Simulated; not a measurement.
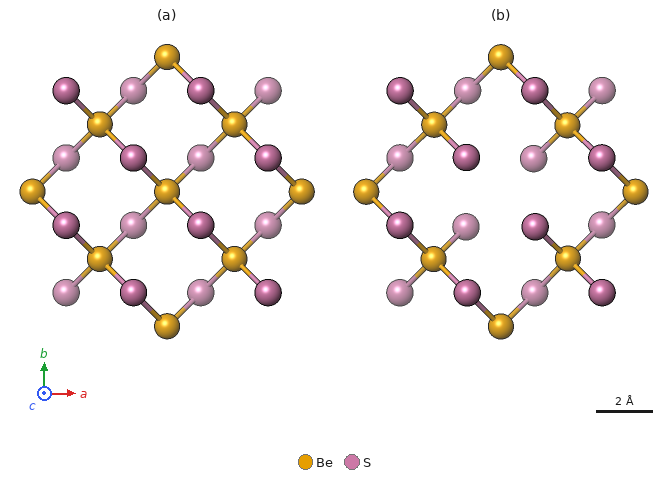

Left: perfect BeS. Right: the same region with one point defect, after relaxing the atoms in a supercell of 64 sites. Style: ball-and-stick. Shown: the atoms within 5.4 Å of one point, in a slice 4.2 Å thick across the line of sight, along the c axis.

Level of theory: DFT, PBEsol, PAW, plane waves. Set-up: plane-wave cutoff 420 eV; k-point mesh 1 × 1 × 1; mesh shifted by (0.25, 0.25, 0.25); collinear spin. Fermi-Dirac smearing of 0.01 eV. The axes drawn are those of the host's conventional cell.

Which defect is it?

A beryllium atom is taken out (a vacancy).

The charge state of the cell is 0.

What does the relaxation do around it?

Around the empty Be site the host had 4 S at 2.09 Å; after relaxation the nearest atoms are 4 S at 2.04 to 2.17 Å. Of the host's atoms, a beryllium atom moves furthest from its site, by 0.08 Å. The cell's net moment is 2.00 μB.

The PBEsol relaxation behind this (63 atoms in its input) took 5.5 s (wall time) on one NVIDIA GB300 GPU, with 8 threads of Arm Neoverse V2. The machine was shared, so the time is rough. The program was a development build.
